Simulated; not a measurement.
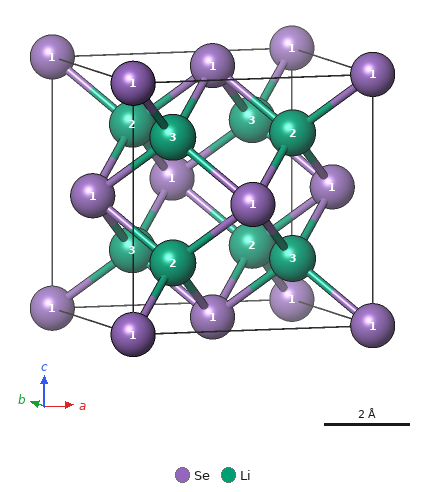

Fig. 1: The input geometry (ball-and-stick view of the cell 4 times as large as that of the calculation, set on its symmetry axes, seen slightly off an axis; atoms are numbered from 1 in the order of the input).

**Band-structure calculation of Li₂Se**

System: Li₂Se (3 atoms in the cell).
Method: DFT, r2SCAN+rVV10, plane waves, PAW, no spin polarisation.

The structure was built on a prototype by a generator. The geometry comes from this level: r2scan-rvv10. Figures and captions count atoms from 1; the log counts them from 0 in places.

Input file:
```yaml
crystal:
  lattice:
    - [0.0, 2.9800403937, 2.9800403937]
    - [2.9800403937, 0.0, 2.9800403937]
    - [2.9800403937, 2.9800403937, 0.0]
  atoms:
    - { symbol: Se, position: [0.0, 0.0, 0.0] }
    - { symbol: Li, position: [0.25, 0.25, 0.25] }
    - { symbol: Li, position: [0.75, 0.75, 0.75] }
kpoints:
  mp_grid: { grid: [8, 8, 8] }
  band_path:
    path:
      - [0.0, 0.0, 0.0]
      - [0.5, 0.0, 0.5]
      - [0.625, 0.25, 0.625]
      - [0.375, 0.375, 0.75]
      - [0.5, 0.5, 0.5]
      - [0.5, 0.25, 0.75]
    npoints: 1
hamiltonian:
  xc: r2scan
  dispersion: rvv10
scf:
  occupations: { method: fermi_dirac, width: 0.03 }
  n_extra_bands: 4
output:
  forces: true
  stress: true
  eigenvalues: true
  write_density: true
  write_potential: true
  elf: true
  volumetric_format: npy
```

Launch command:
```bash
dft run input.yaml --threads 2 --pin off --max-ram 2211MiB --backend cpu --events-out ev --progress --plain --runs-dir out
```

Log:
```
scf.n_extra_bands = 4 over 11 filled bands (N_el = 22.0): the run solves 15 bands
Engine: dft, aarch64-unknown-linux-gnu
Pseudopotentials: kind: paw
Pseudopotential: Se, paw, valence charge 16, recommended cutoff 500 eV (meta_gga), Se.paw
Pseudopotential: Li, paw, valence charge 3, recommended cutoff 500 eV (meta_gga), Li.paw
Functional definition: r2SCAN+rVV10
  parameter k0 = 0.174
  parameter k1 = 0.065
  parameter a1 = 4.9479
  exchange = r2scan_x(k0 = k0, k1 = k1, a1 = a1)
  correlation = r2scan_c + rvv10(11.95, 0.0093)
Crystal: 3 atoms, lattice volume = 52.929 Å³
Basis set: ecut = 500 eV, 1363 PW (Γ), exchange–correlation on 144×144×144 points (64 copies of the dense FFT grid, shifted against one another)
Bands: 15, of which v1, the nominal top of the filled ones, is band 11 counted from 1 (10 counted from 0)
Symmetry: 48 space group operations
Space group: Fm-3m (ITA 225), of the structure as read, at distance tolerance 3.8e-5 Å
k-points: 29 of 512
Non-local potential: Se, projectors of the file, l = 0: 2, l = 1: 2, l = 2: 3, l = 3: 1
Non-local potential: Li, projectors of the file, l = 0: 3, l = 1: 2, l = 2: 1
PAW form: soft (Blöchl's): semilocal exchange-correlation on the pseudo side does not see the compensation charge
rVV10 density: all electrons in the spheres
PAW frozen core: Se, regenerated for the run's functional (the file was generated under x = pbe(κ = 0.804, μ = 0.2195149727645171), c = pbe(β = 0.06672455060314922))
PAW one-centre angular grid: Se, 590 points (default); XC on 160 Gauss nodes
PAW one-centre angular grid: Li, 302 points (default); XC on 327 of its mesh's 2665 points in the sphere
Initial density: superposition of atomic densities (neutral atoms: chi_scale 0, normalization atom), corrected by the library's trained network
Initial wavefunctions: pseudopotential atomic-orbital guess
Functional: x = r2scan, c = r2scan + rvv10(b = 11.95, C = 0.0093); τ floored in thin density (d = 2e-4 eV/Å³)
SCF iter   1: F=—  HF=-5891.104169 eV  |F-HF|=—  |Δ(HF+E_count)|=         —  Δρ=3.14e-3  dr2=6.61e-3  dr2_τ=7.29e-3  ethr=1.77e-3  ⟨swp⟩=5.8  Hψ=2091  notcnv=0
preconditioner: auto → none  [insulator: Δε(μ)=3.424 eV  Ē_g=11.312 eV  σ=0.030 eV  W_gap=1.00  n_scr=14 (ndim 8)  ℏωp=14.4 eV  f_vac=0.045  D(μ)=0.00/eV (n_scr^D=0)  ε∞_Penn≈2.6]
SCF iter   2: F=—  HF=-5891.164669 eV  |F-HF|=—  |Δ(HF+E_count)|=   6.05e-2  Δρ=1.47e-3  dr2=6.86e-4  dr2_τ=9.14e-5  ethr=3.01e-5  ⟨swp⟩=2.8  Hψ=1146  notcnv=0
SCF iter   3: F=—  HF=-5891.165360 eV  |F-HF|=—  |Δ(HF+E_count)|=   6.91e-4  Δρ=6.15e-4  dr2=1.41e-4  dr2_τ=8.62e-6  ethr=3.12e-6  ⟨swp⟩=3.0  Hψ=870  notcnv=0
SCF iter   4: F=—  HF=-5891.165475 eV  |F-HF|=—  |Δ(HF+E_count)|=   1.16e-4  Δρ=5.47e-5  dr2=1.89e-6  dr2_τ=7.59e-8  ethr=6.41e-7  ⟨swp⟩=2.0  Hψ=533  notcnv=0
SCF iter   5: F=—  HF=-5891.165474 eV  |F-HF|=—  |Δ(HF+E_count)|=   7.44e-7  Δρ=1.00e-5  dr2=6.12e-8  dr2_τ=3.77e-9  ethr=8.58e-9  ⟨swp⟩=2.2  Hψ=589  notcnv=0
SCF iter   6: F=-5891.165474 eV  HF=-5891.165474 eV  |F-HF|=5.41e-9  |Δ(HF+E_count)|=   3.54e-8  Δρ=3.45e-6  dr2=3.35e-9  dr2_τ=2.28e-10  ethr=2.78e-10  ⟨swp⟩=4.0  Hψ=2254  notcnv=0
SCF 1 converged in 6 iterations: F = -5891.165474 eV  dr2 = 3.35e-9
  greatest PAW one-centre occupation: 1.000 electrons in one spin orbital (limit 2), on the Se atom at site 0 (counted from 0), in its partial waves of l = 2
```

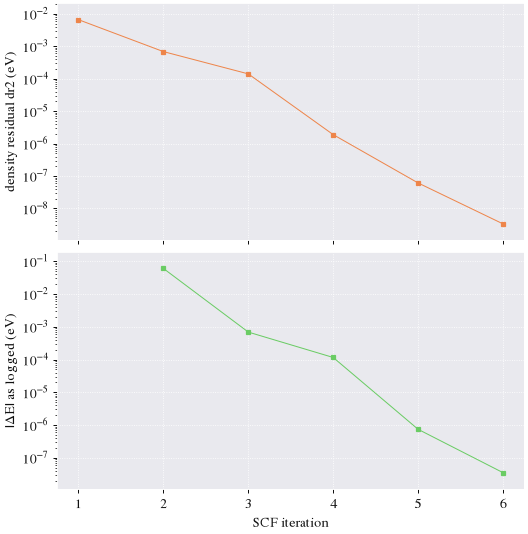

Fig. 2: Convergence of the self-consistent field: density residual dr2 and size of the energy change against the SCF iteration. The residual falls at every step.

```
NSCF: frozen V_eff on 6 k-points
SCF converged after 6 iterations
Free energy (F): -5891.165474 eV
Harris-Foulkes:  -5891.165474 eV  (|F-HF|=5.41e-9)
Internal energy: -5891.165474 eV  (E = F + TS)
E sigma→0 (E₀):  -5891.165474 eV
Fermi energy:    4.998022 eV
--- Per-component energies (eV) ---
  E_band       = -605.524488
  E_kinetic    = 165.007360
  E_local      = -3000.062853  (includes V_loc(G=0)·N_el)
  E_nonlocal   = -662.630964
  E_hartree    = 1423.341613
  E_xc         = -119.501737
  E_vxc        = -137.376539  (∫ρ·V_xc dr)
  E_paw        = -1968.297254  (= ΣΔE_a)
  E_vpaw       = 175.800349  (= ΣTr[D̂ρ^β])
  E_aug_tail   = -0.000398  (compensation charges beyond the density's cutoff)
  E_vtau       = 7.055583  (kinetic-family band-sum trace: ∫τ·v_τ [+ j·A + Jᵃ·Aᵃ] dr)
  E_ewald      = -1727.256472
  E_core_change = -1.764770  (= ΣΔE_core)
  E_smearing   = -0.000000  (= −TS)
  E_closure    = 0.000000  (closes the sum)
  Σ components = -5891.165474   (vs F -5891.165474, Δ=0.00e0)
--- Forces (eV/Å), atoms counted from 1 ---
  atom   1  Se    -0.00000000     0.00000000    -0.00000000
  atom   2  Li     0.00000000     0.00000000     0.00000000
  atom   3  Li     0.00000000    -0.00000000    -0.00000000
  max |Σ_I F_I| component: 1.85e-17 eV/Å
--- Stress (GPa, compression-positive) ---
        0.037839       0.000000      -0.000000
        0.000000       0.037839      -0.000000
        0.000000      -0.000000       0.037839
  P = ⅓ Tr σ = 0.0378 GPa (0.378 kbar)
--- Band table (eV; the first three rows and the last of 29) ---
  k-point 0: bands = ["-42.9722", "-42.9722", "-42.9722", "-42.9671", "-42.9671", "-42.6558", "-42.6303", "-8.5625", "3.2929", "3.2929", "3.2929", "7.3844", "9.6138", "9.6138", "9.6138"]
  k-point 1: bands = ["-42.9727", "-42.9722", "-42.9722", "-42.9671", "-42.9671", "-42.6547", "-42.6306", "-8.5083", "2.6406", "3.2000", "3.2000", "7.8745", "9.8541", "9.8541", "9.9927"]
  k-point 2: bands = ["-42.9740", "-42.9721", "-42.9721", "-42.9671", "-42.9671", "-42.6515", "-42.6321", "-8.3703", "1.4933", "2.9988", "2.9988", "8.5531", "10.1590", "10.1590", "10.9223"]
  k-point 28: bands = ["-42.9745", "-42.9745", "-42.9720", "-42.9671", "-42.9670", "-42.6398", "-42.6398", "-8.0219", "1.3261", "1.3261", "1.4937", "8.8914", "10.4967", "12.1461", "12.1461"]
```

File rho_z.tsv:
```
# z_ang	rho[e/angstrom^3]
# format = dft-planar-average/11
# lattice	0.000000000	2.980040394	2.980040394
# lattice	2.980040394	0.000000000	2.980040394
# lattice	2.980040394	2.980040394	0.000000000
# sites	3
# site	34	0.000000000	0.000000000	0.000000000
# site	3	1.490020197	1.490020197	1.490020197
# site	3	4.470060591	4.470060591	4.470060591
0.000000	1.309971e0
0.117067	1.229126e0
0.234134	1.024615e0
0.351201	7.821583e-1
0.468268	5.796217e-1
0.585335	4.530839e-1
0.702402	3.980095e-1
0.819469	3.873358e-1
0.936536	3.884867e-1
1.053603	3.745465e-1
1.170670	3.324584e-1
1.287737	2.668415e-1
1.404805	1.942715e-1
1.521872	1.318514e-1
1.638939	8.909462e-2
1.756006	6.571402e-2
1.873073	5.493722e-2
1.990140	5.017874e-2
2.107207	4.871348e-2
2.224274	5.017874e-2
2.341341	5.493722e-2
2.458408	6.571402e-2
2.575475	8.909462e-2
2.692542	1.318514e-1
2.809609	1.942715e-1
2.926676	2.668415e-1
3.043743	3.324584e-1
3.160810	3.745465e-1
3.277877	3.884867e-1
3.394944	3.873358e-1
3.512011	3.980095e-1
3.629078	4.530839e-1
3.746145	5.796217e-1
3.863212	7.821583e-1
3.980279	1.024615e0
4.097346	1.229126e0
```

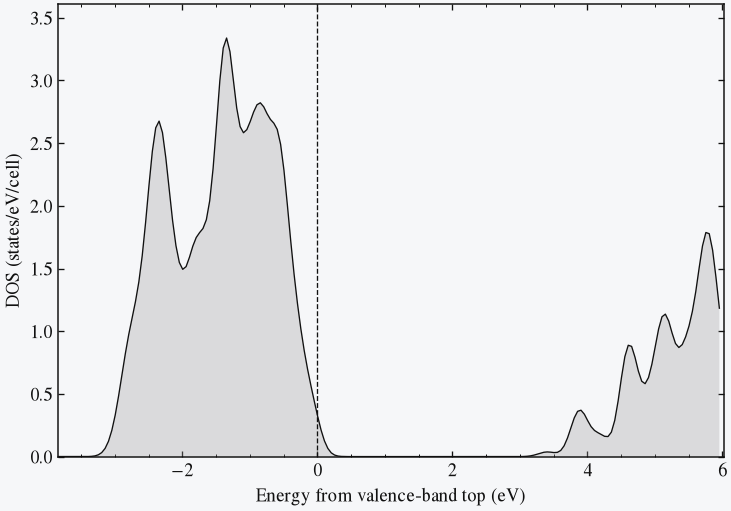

Fig. 3: Density of states (the curve is built from the levels of the k mesh with Gaussians 0.3 eV wide, which also blur the band edges), with energies from the valence-band top. There is a gap of 3.40 eV on the k-point mesh. Small ripples come from the finite k-point mesh.

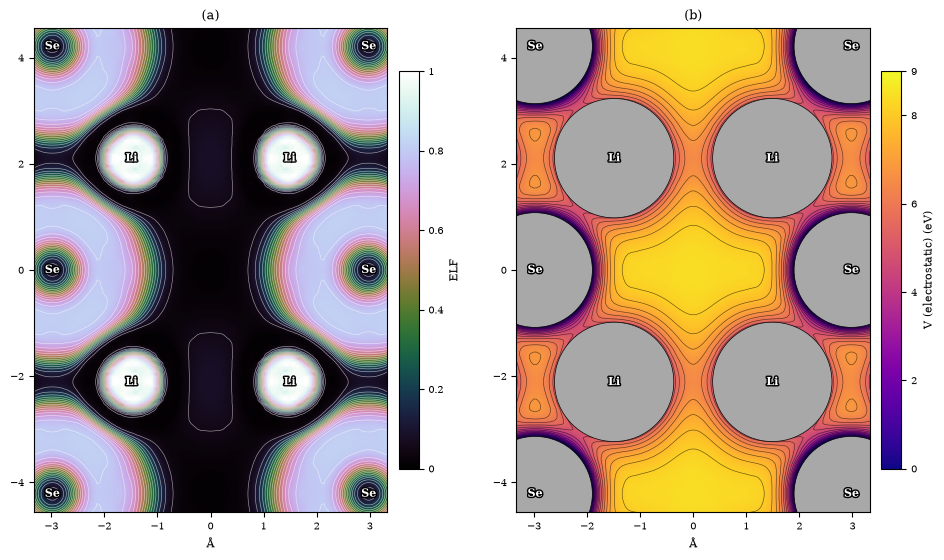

Fig. 4: (a) ELF; (b) electrostatic potential energy of an electron on the (110) plane of the conventional cell. Grey discs, where drawn, cover atomic cores. Li–Se (2.58 Å): the ELF is about 0.80 at the midpoint. The strong features right at Li lie inside the PAW spheres (semicore, d or f shells) and say nothing about bonding. Outside the cores the potential energy rises away from the atoms and is highest about 2.5 Å from the nearest atoms; outside the discs it spans about 8 eV, and its zero is arbitrary. The fields are those of the smooth PAW valence density.

Summary:

| quantity | value |
| --- | --- |
| outcome | converged |
| space group (tolerance 0.01 Å) | Fm-3m (225) |
| electrons treated | 22 |
| free energy | −5891.1655 eV |
| Fermi energy | 4.998 eV |
| gap on the k-point mesh | 3.40 eV |
| pressure | 0.04 GPa |
| largest force (length of the vector) | under 0.001 eV/Å |
| hardware | 2 threads of Arm Neoverse V1, 24 GiB of memory available, shared host |
| wall time | 4.7 s (CPU time 8.9 s) |
| peak memory | 0.53 GiB |
